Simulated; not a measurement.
**Band-structure calculation of BeTe**

System: BeTe (R3m, 2 atoms in the cell).
Method: DFT, PBE, plane waves, PAW, no spin polarisation.

The structure was built on a prototype by a generator. The geometry comes from this level: r2SCAN (a point of a series of strains). It belongs to a series of runs on one base structure; here: epitaxial_111 strain -1.0%.

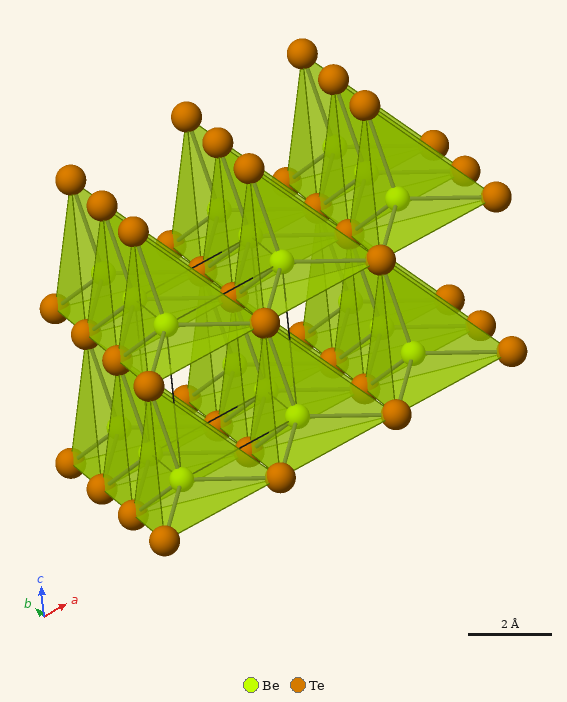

**Figure 1.** The structure (polyhedral view of the reduced cell, repeated 2 × 2 × 1, seen slightly off an axis; polyhedra are completed across the faces of the cell). An atom can appear more than once, as a periodic image.

### Summary

| quantity | value |
| --- | --- |
| outcome | converged |
| space group (tolerance 0.01 Å) | R3m (160) |
| electrons treated | 18 |
| free energy | −7073.4398 eV |
| Fermi energy | 8.451 eV |
| gap on the k-point mesh | 1.94 eV |
| pressure | 1.17 GPa |
| largest force (length of the vector) | 0.003 eV/Å |
| hardware | 2 threads of AMD EPYC (Zen 3), 264 GiB of memory available, shared host |
| wall time | 1.9 s (CPU time 3.5 s) |
| peak memory | 0.44 GiB |

Spin-orbit coupling is left out, which matters for Te.

### The input
```yaml
crystal:
  lattice:
    - [0.0260618416, 2.8263992308, 2.8263992308]
    - [2.8263992308, 0.0260618416, 2.8263992308]
    - [2.8263992308, 2.8263992308, 0.0260618416]
  atoms:
    - { symbol: Be, position: [0.0005241536, 0.0005241536, 0.0005241536] }
    - { symbol: Te, position: [0.2494758464, 0.2494758464, 0.2494758464] }
kpoints:
  mp_grid: { grid: [8, 8, 8] }
  band_path:
    path:
      - [0.0, 0.0, 0.0]
      - [-0.5, -0.5, 0.0]
      - [-0.375, -0.375, 0.25]
      - [-0.375, 0.0, 0.375]
      - [0.0, 0.0, 0.5]
      - [-0.5, -0.25, 0.25]
      - [0.0, 0.5, 0.5]
    npoints: 1
hamiltonian:
  xc: pbe
scf:
  occupations: { method: fermi_dirac, width: 0.02 }
  n_extra_bands: 4
output:
  forces: true
  stress: true
  eigenvalues: true
  write_density: true
  write_potential: true
  elf: true
  volumetric_format: npy
```

Launch command:
```bash
dft run input.yaml --threads 2 --pin off --max-ram 18432MiB --backend cpu --events-out ev --progress --plain --runs-dir out
```

### What the program printed
```
scf.n_extra_bands = 4 over 9 filled bands (N_el = 18.0): the run solves 13 bands
Engine: dft, x86_64-unknown-linux-gnu
Pseudopotentials: kind: paw
Pseudopotential: Be, paw, valence charge 2, recommended cutoff 420 eV (normal), Be.paw
Pseudopotential: Te, paw, valence charge 16, recommended cutoff 420 eV (normal), Te.paw
Functional definition: PBE
  parameter kappa = 0.804
  parameter beta = 0.06672455060314922
  exchange = pbe_x(kappa = kappa, mu = beta*pi^2/3)
  correlation = pbe_c(beta = beta)
Crystal: 2 atoms, lattice volume = 44.533 Å³
Basis set: ecut = 420 eV, 881 PW (Γ), exchange–correlation on 54×54×54 points (8 copies of the dense FFT grid, shifted against one another)
Bands: 13, of which v1, the nominal top of the filled ones, is band 9 counted from 1 (8 counted from 0)
Symmetry: 6 space group operations
Space group: R3m (ITA 160), of the structure as read, at distance tolerance 3.5e-5 Å
k-points: 65 of 512 (time reversal used)
Non-local potential: Be, projectors of the file, l = 0: 2, l = 1: 2, l = 2: 1
Non-local potential: Te, projectors of the file, l = 0: 2, l = 1: 2, l = 2: 2, l = 3: 2
PAW form: soft (Blöchl's): semilocal exchange-correlation on the pseudo side does not see the compensation charge
PAW one-centre angular grid: Be, 110 points (default); XC on 64 Gauss nodes
PAW one-centre angular grid: Te, 590 points (default); XC on 64 Gauss nodes
Initial density: superposition of atomic densities (neutral atoms: chi_scale 0, normalization atom), corrected by the library's trained network
Initial wavefunctions: pseudopotential atomic-orbital guess
Functional: x = pbe(κ = 0.804, μ = 0.2195149727645171), c = pbe(β = 0.06672455060314922)
SCF iter   1: F=—  HF=-7073.439948 eV  |F-HF|=—  |Δ(HF+E_count)|=         —  Δρ=5.45e-4  dr2=1.71e-4  ethr=1.77e-3  ⟨swp⟩=7.2  Hψ=5564  notcnv=0
preconditioner: auto → none  [insulator: Δε(μ)=1.940 eV  Ē_g=10.317 eV  σ=0.020 eV  W_gap=1.00  n_scr=14 (ndim 8)  ℏωp=15.7 eV  f_vac=0.010  D(μ)=0.00/eV (n_scr^D=0)  ε∞_Penn≈3.3]
SCF iter   2: F=—  HF=-7073.439759 eV  |F-HF|=—  |Δ(HF+E_count)|=   1.89e-4  Δρ=4.15e-4  dr2=1.27e-4  ethr=9.47e-7  ⟨swp⟩=2.3  Hψ=2190  notcnv=0
SCF iter   3: F=—  HF=-7073.439723 eV  |F-HF|=—  |Δ(HF+E_count)|=   3.53e-5  Δρ=2.25e-4  dr2=2.40e-5  ethr=7.04e-7  ⟨swp⟩=2.0  Hψ=1095  notcnv=0
SCF iter   4: F=—  HF=-7073.439766 eV  |F-HF|=—  |Δ(HF+E_count)|=   4.23e-5  Δρ=9.96e-5  dr2=6.24e-6  ethr=1.33e-7  ⟨swp⟩=2.0  Hψ=1430  notcnv=0
SCF iter   5: F=—  HF=-7073.439769 eV  |F-HF|=—  |Δ(HF+E_count)|=   3.35e-6  Δρ=7.37e-5  dr2=4.64e-6  ethr=3.47e-8  ⟨swp⟩=1.0  Hψ=846  notcnv=0
SCF iter   6: F=—  HF=-7073.439768 eV  |F-HF|=—  |Δ(HF+E_count)|=   1.30e-6  Δρ=2.81e-5  dr2=6.90e-7  ethr=2.58e-8  ⟨swp⟩=2.0  Hψ=1096  notcnv=0
SCF iter   7: F=—  HF=-7073.439768 eV  |F-HF|=—  |Δ(HF+E_count)|=   2.21e-7  Δρ=1.12e-5  dr2=1.10e-7  ethr=3.83e-9  ⟨swp⟩=2.0  Hψ=1093  notcnv=0
SCF iter   8: F=-7073.439768 eV  HF=-7073.439768 eV  |F-HF|=1.76e-8  |Δ(HF+E_count)|=   3.49e-8  Δρ=4.86e-6  dr2=2.06e-8  ethr=5.56e-10  ⟨swp⟩=8.5  Hψ=4827  notcnv=0
SCF 1 converged in 8 iterations: F = -7073.439768 eV  dr2 = 2.06e-8
  greatest PAW one-centre occupation: 0.998 electrons in one spin orbital (limit 2), on the Te atom at site 1 (counted from 0), in its partial waves of l = 2
NSCF: frozen V_eff on 7 k-points
SCF converged after 8 iterations
Free energy (F): -7073.439768 eV
Harris-Foulkes:  -7073.439768 eV  (|F-HF|=1.76e-8)
Internal energy: -7073.439768 eV  (E = F + TS)
E sigma→0 (E₀):  -7073.439768 eV
Fermi energy:    8.450914 eV
--- Per-component energies (eV) ---
  E_band       = -267.439946
  E_kinetic    = 199.924180
  E_local      = -1366.958951  (includes V_loc(G=0)·N_el)
  E_nonlocal   = -305.086562
  E_hartree    = 855.883302
  E_xc         = -143.409805
  E_vxc        = -124.196385  (∫ρ·V_xc dr)
  E_paw        = -4722.781752  (= ΣΔE_a)
  E_vpaw       = -382.883184  (= ΣTr[D̂ρ^β])
  E_aug_tail   = -0.000197  (compensation charges beyond the density's cutoff)
  E_ewald      = -1591.009982
  E_smearing   = -0.000000  (= −TS)
  E_closure    = -0.000000  (closes the sum)
  Σ components = -7073.439768   (vs F -7073.439768, Δ=0.00e0)
--- Forces (eV/Å), atoms counted from 1 ---
  atom   1  Be     0.00191818     0.00191818     0.00191818
  atom   2  Te    -0.00192072    -0.00192072    -0.00192072
  max |Σ_I F_I| component: 2.54e-6 eV/Å
--- Stress (GPa, compression-positive) ---
        1.170063      -0.480389      -0.480389
       -0.480389       1.170063      -0.480389
       -0.480389      -0.480389       1.170063
  P = ⅓ Tr σ = 1.1701 GPa (11.701 kbar)
--- Band table (eV; the first three rows and the last of 65) ---
  k-point 0: bands = ["-28.7890", "-28.7874", "-28.7874", "-28.7749", "-28.7749", "-4.8677", "7.3758", "7.4855", "7.4855", "10.9428", "11.1208", "11.1208", "11.3393"]
  k-point 1: bands = ["-28.7885", "-28.7871", "-28.7870", "-28.7749", "-28.7748", "-4.7181", "6.1597", "7.1549", "7.2415", "10.9667", "11.3646", "11.4684", "12.6205"]
  k-point 2: bands = ["-28.7875", "-28.7864", "-28.7861", "-28.7748", "-28.7743", "-4.3052", "4.1450", "6.7209", "6.7878", "10.7491", "11.9005", "11.9935", "14.5179"]
  k-point 64: bands = ["-28.7870", "-28.7844", "-28.7844", "-28.7745", "-28.7745", "-3.5681", "1.8894", "6.3857", "6.3857", "10.6565", "12.1185", "12.1185", "15.3442"]
```

### File bands.tsv
```
# k_distance	band_0	band_1	band_2	band_3	band_4	band_5	band_6	band_7	band_8	band_9	band_10	band_11	band_12
# fermi_ev = 8.450914
# lock_threshold_ev = 1e-6
# [0, 0, 0] at k_distance = 0.000000
# [-0.5, -0.5, 0] at k_distance = 1.116737
# [-0.375, -0.375, 0.25] at k_distance = 1.509743
# [-0.375, 0, 0.375] at k_distance = 2.194650
# [0, 0, 0.5] at k_distance = 2.879557
# [-0.5, -0.25, 0.25] at k_distance = 3.665569
# [0, 0.5, 0.5] at k_distance = 4.909517
# levels_relative_to = fermi_ev
# free_energy_ev = -7073.439768
# largest_residual_norms_ev = 4.158e-4 3.050e-4 3.638e-4 3.314e-4 4.167e-4 1.062e-3 9.556e-4 5.992e-4 6.168e-4 9.569e-4 8.898e-4 1.255e-3 1.407e-3
0.000000	-37.239929	-37.238333	-37.238333	-37.225846	-37.225846	-13.318568	-1.075135	-0.965437	-0.965437	2.491867	2.669890	2.669890	2.888416
1.116737	-37.240371	-37.232762	-37.231917	-37.227648	-37.223026	-11.476534	-6.123810	-3.702253	-3.598271	0.973513	1.683041	8.732993	8.773513
1.509743	-37.238458	-37.234018	-37.232824	-37.226882	-37.223906	-11.509336	-5.771071	-4.900524	-3.190689	1.768947	4.183518	6.919644	7.240321
2.194650	-37.238529	-37.233656	-37.233307	-37.226456	-37.223981	-11.489511	-5.763849	-4.875314	-3.283928	1.657572	4.391115	6.870752	7.237354
2.879557	-37.237149	-37.236221	-37.236026	-37.225178	-37.224102	-11.953027	-6.548502	-2.181202	-2.136553	2.055334	3.561971	3.629742	6.805308
3.665569	-37.236909	-37.235860	-37.232293	-37.226526	-37.224165	-11.443073	-5.590734	-4.702272	-4.213720	4.279695	4.526829	4.639171	5.232010
4.909517	-37.240371	-37.232762	-37.231917	-37.227648	-37.223026	-11.476534	-6.123810	-3.702253	-3.598271	0.973513	1.683041	8.732993	8.773513
```

### File rho_z.tsv
```
# z_ang	rho[e/angstrom^3]
# format = dft-planar-average/11
# lattice	0.026061842	2.826399231	2.826399231
# lattice	2.826399231	0.026061842	2.826399231
# lattice	2.826399231	2.826399231	0.026061842
# sites	2
# site	4	0.002976595	0.002976595	0.002976595
# site	52	1.416738481	1.416738481	1.416738481
0.000000	2.543451e-1
0.148045	3.260288e-1
0.296090	4.441214e-1
0.444135	6.146862e-1
0.592180	8.155621e-1
0.740225	1.001661e0
0.888270	1.121258e0
1.036316	1.136828e0
1.184361	1.041168e0
1.332406	8.608883e-1
1.480451	6.458110e-1
1.628496	4.486596e-1
1.776541	3.047601e-1
1.924586	2.197483e-1
2.072631	1.740156e-1
2.220676	1.448529e-1
2.368721	1.228322e-1
2.516766	1.070944e-1
2.664811	9.698823e-2
2.812856	9.194510e-2
2.960902	9.191443e-2
3.108947	9.670156e-2
3.256992	1.065709e-1
3.405037	1.219066e-1
3.553082	1.432489e-1
3.701127	1.718050e-1
3.849172	2.078535e-1
```

### File v_z.tsv
```
# z_ang	v_es[eV]	v_tot[eV]
# format = dft-planar-average/11
# xc	pbe
# density_cutoff_ev	1680
# datasets	Be=:simpson_from_first_knot:soft	Te=:simpson_from_first_knot:soft
# lattice	0.026061842	2.826399231	2.826399231
# lattice	2.826399231	0.026061842	2.826399231
# lattice	2.826399231	2.826399231	0.026061842
# sites	2
# site	4	0.002976595	0.002976595	0.002976595
# site	52	1.416738481	1.416738481	1.416738481
0.000000	1.316450e0	-8.761021e0
0.148045	7.813029e-1	-9.757579e0
0.296090	1.167798e0	-9.752784e0
0.444135	2.365745e0	-8.838281e0
0.592180	4.078515e0	-7.314984e0
0.740225	5.859908e0	-5.652346e0
0.888270	7.192417e0	-4.333123e0
1.036316	7.764011e0	-3.633971e0
1.184361	7.619130e0	-3.526874e0
1.332406	6.988495e0	-3.781685e0
1.480451	6.235514e0	-4.039076e0
1.628496	5.734214e0	-3.955458e0
1.776541	5.741764e0	-3.326307e0
1.924586	6.343417e0	-2.146017e0
2.072631	7.411789e0	-5.751510e-1
2.220676	8.605136e0	1.052050e0
2.368721	9.521176e0	2.321109e0
2.516766	1.001056e1	3.064413e0
2.664811	1.018629e1	3.370073e0
2.812856	1.010780e1	3.298383e0
2.960902	9.795953e0	2.887289e0
3.108947	9.239221e0	2.113930e0
3.256992	8.349824e0	9.198934e-1
3.405037	7.152504e0	-6.555424e-1
3.553082	5.774244e0	-2.547379e0
3.701127	4.228740e0	-4.711260e0
3.849172	2.607768e0	-6.935492e0
```

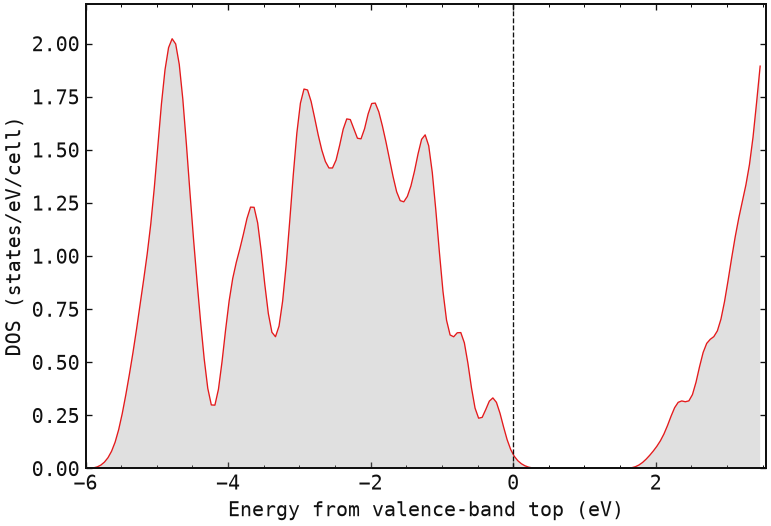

**Figure 2.** Density of states (the curve is built from the levels of the k mesh with Gaussians 0.3 eV wide, which also blur the band edges), with energies from the valence-band top. There is a gap of 1.94 eV on the k-point mesh. Small ripples come from the finite k-point mesh.

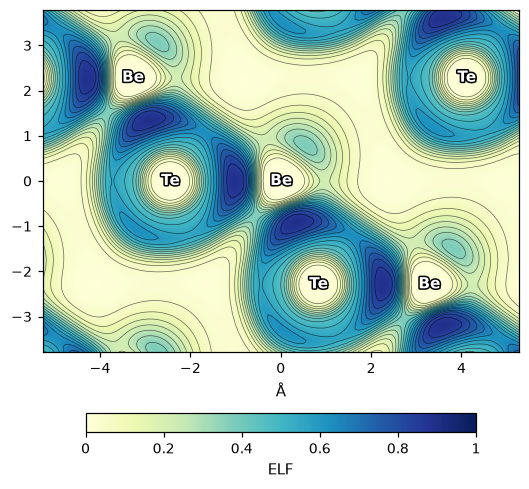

**Figure 3.** Electron localisation function on the (110) plane of the conventional cell. The plotted fields are those of the smooth pseudo-waves, so they aren't physical inside the PAW spheres.
